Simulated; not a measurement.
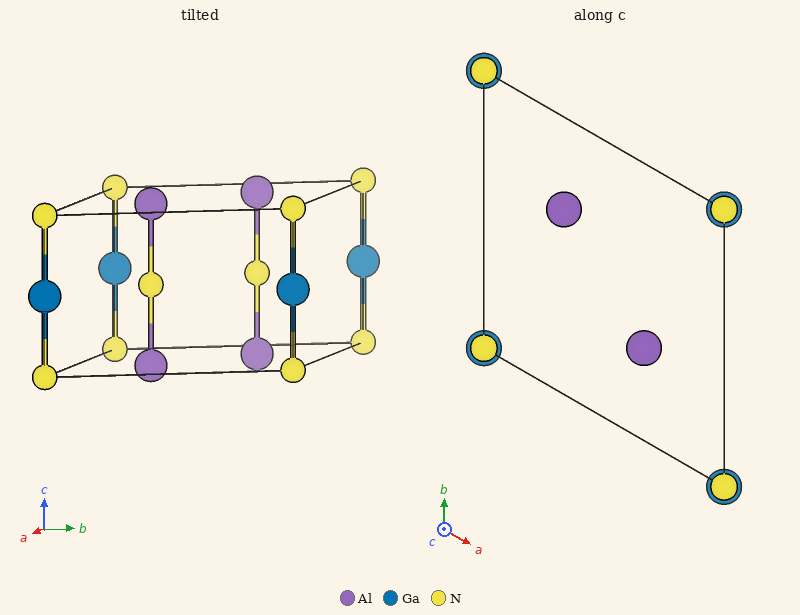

Drawn in the ball-and-stick manner and seen slightly off an axis and along the c axis. Thin lines show the conventional unit cell, with boundary atoms drawn in all their periodic places. Cell: a = 5.43 Å, b = 5.43 Å, c = 3.45 Å, α = 90.00°, β = 90.00°, γ = 120.00°.

It goes back to a random cell made by a generator, so it need not be a real form of the compound. Earlier steps of the study may have refined or changed the cell and positions. The program was used for an electronic-structure calculation on it.

Summary of the structure:

It has the composition Al2GaN3. Space group P6/mmm (No. 191), lattice primitive hexagonal. The cell has 6 atoms, namely 2 Al, 1 Ga, 3 N. The Al atoms are each bonded to two N in a linear arrangement at about 1.7 Å. Ga is linked to two N in a linear arrangement at about 1.7 Å. N takes two kinds of site: 2d with two Al in a linear arrangement at about 1.7 Å; 1a with two Ga in a linear arrangement at about 1.7 Å. The bonds build AlN and GaN chains along [001].

Method used: unnamed code, DFT PBE, scalar-relativistic, plane waves, PAW. It ran with plane waves to 420 eV, the zone sampled with 12×12×12 points, Gaussian smearing of 0.1 eV, no spin polarisation.

Does it come out as a metal, or with a gap?

No gap: in this calculation bands cross the Fermi level.

What are the atomic charges by Bader's partition?

Al +2.19 e; Ga +1.60 e; N -2.18 to -1.62 e.

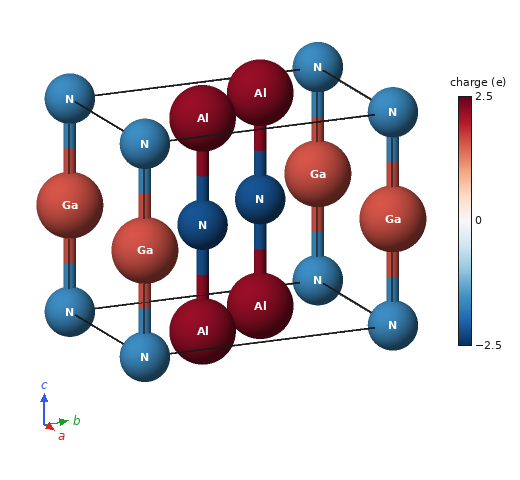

The atoms coloured by those charges. The run's cell of 6 atoms is drawn.

Does the calculation find this structure at rest?

Yes. All forces vanish to within 0.01 eV/Å. The pressure is 0.0 GPa, close to zero.

Time and hardware: the PBE single point behind this (6 atoms in its input) needed 1.7 min (wall time) on one thread of Arm Neoverse V2, with a peak memory of 0.63 GiB. Command: `dft run input.yaml --threads 1 --pin off --max-ram 2560MiB --backend cpu --events-out ev --progress --plain --runs-dir out`. The host was shared with other jobs. The program was a development build.
